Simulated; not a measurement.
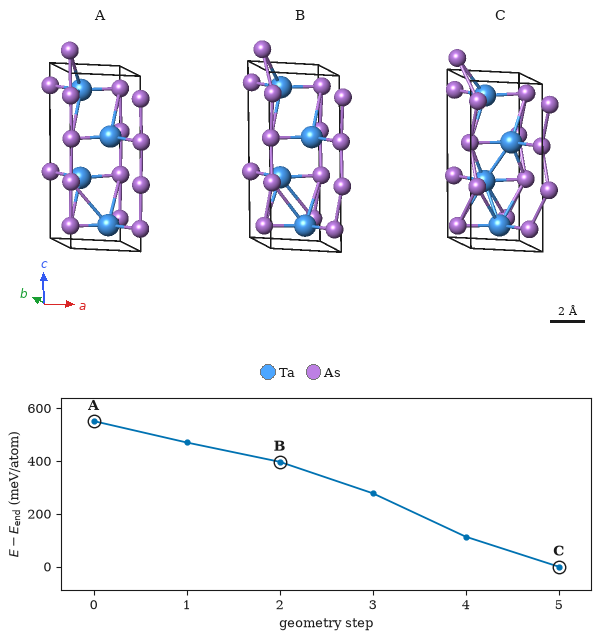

Frames of a relaxation of solid TaAs (a generated structure, set up in P1) (coarse preliminary run), marked on the history of the run. A ball-and-stick model of the cell of the calculation, seen slightly off an axis.

Method: DFT PBE, scalar-relativistic, plane waves, PAW. Settings: plane-wave cutoff 420 eV; k-point mesh 6 × 6 × 2; occupations gaussian; smearing width 0.2 eV; no spin polarisation; cell and atoms relaxed; force threshold 0.025 eV/Å; at most 60 steps.

> What happens along the run?

The run was cut off at its time limit before the relaxation converged, so the last structure is only a point on the way. An As atom moves most relative to the cell: 0.85 Å along [−3 1 0]. Largest moves by element: As 0.85 Å, Ta 0.66 Å. The drawn cell changes as follows: a 4.292 → 4.435 Å (+3.4 %), b 4.436 → 4.512 Å (+1.7 %), c 10.491 → 10.019 Å (−4.5 %), α 89.2° → 87.7°, β 90.8° → 91.0°, γ 120.8° → 124.1°; the volume changes by −3.2 %. Near-neighbour distances that change, for instance: As–Ta 3.688 → 2.789 Å, Ta–Ta 3.536 → 2.734 Å, Ta–Ta 3.710 → 2.961 Å, As–Ta 3.596 → 2.860 Å. New near contacts form, among them: As–Ta (3.60 → 2.86 Å), As–Ta (3.69 → 2.79 Å), Ta–Ta (3.54 → 2.73 Å), Ta–Ta (3.54 → 2.84 Å). Among the angles between lasting bonds that change: As–As–As 176.4° → 115.7°, As–As–As 177.3° → 120.7°, As–As–As 176.6° → 126.0°. The space group stays P1 (No. 1). Over 5 geometry steps the energy falls by 551 meV per atom. The largest force component goes from 2.5 to 0.78 eV/Å. The pressure goes from 0.97 to 1.22 GPa. From step 0 to 2: an As atom moves most (0.39 Å), volume −1.3 %, energy −154 meV per atom. From step 2 to 5: an As atom moves most (0.57 Å), volume −1.9 %, energy −397 meV per atom.

The PBE cell relaxation behind this (8 atoms in its input) was stopped at its time limit after 5.7 min of wall time on one thread of AMD EPYC 7B13 (Zen 3), with a peak memory of 0.67 GiB. Launch command: `dft run input.yaml --threads 1 --pin off --max-ram 2560MiB --backend cpu --events-out ev --progress --plain --runs-dir out`. The host was shared, and the program was a development build.
